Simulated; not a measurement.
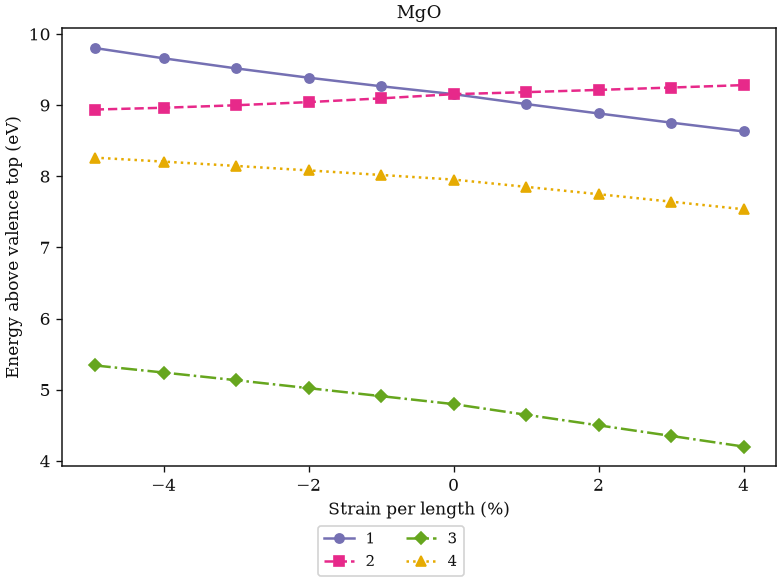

Lowest conduction level at each named k point, counted from the valence-band top at Γ. The curves are numbered.

System: rocksalt MgO, space group Fm-3m (No. 225), 2 atoms in the primitive cell, relaxed with r2SCAN; unstrained, cubic a = 4.204 Å. The cell is strained biaxially in the xy plane; the length along z is relaxed again with r2SCAN. Points keep the names of the unstrained cell; those that the strain makes unlike carry their directions on the cubic axes x, y, z. Level of theory: PBE, built-in PAW set, no spin polarisation, no spin-orbit coupling, 10×10×10 k mesh, 420 eV cutoff, Fermi-Dirac smearing of 0.02 eV.

**Which curve belongs to which k point: L, X [001], X [100]/[010] and Γ?**

1 is X [001]; 2 is X [100]/[010]; 3 is Γ; 4 is L. Γ falls by 1.14 eV, L falls by 0.72 eV, X [100]/[010] rises by 0.34 eV and X [001] falls by 1.17 eV.

**Which of these conduction levels is lowest, and does that change?**

The lowest is the one at Γ, over the whole range, so among these points the gap stays direct.

The strain splits the threefold valence top at Γ, and levels count from its highest part. LDA, GGA and most meta-GGA functionals understate gaps.

Timing: 10 timed runs behind this (PBE single point; inputs of 2 atoms) took 0.32 to 0.81 s of wall time each (median 0.79 s), on 2 to 4 threads of AMD EPYC 7R13 (Zen 3) or Intel Xeon Platinum 8488C (Sapphire Rapids), where recorded. Some hosts were shared with other jobs. The program was a development build.
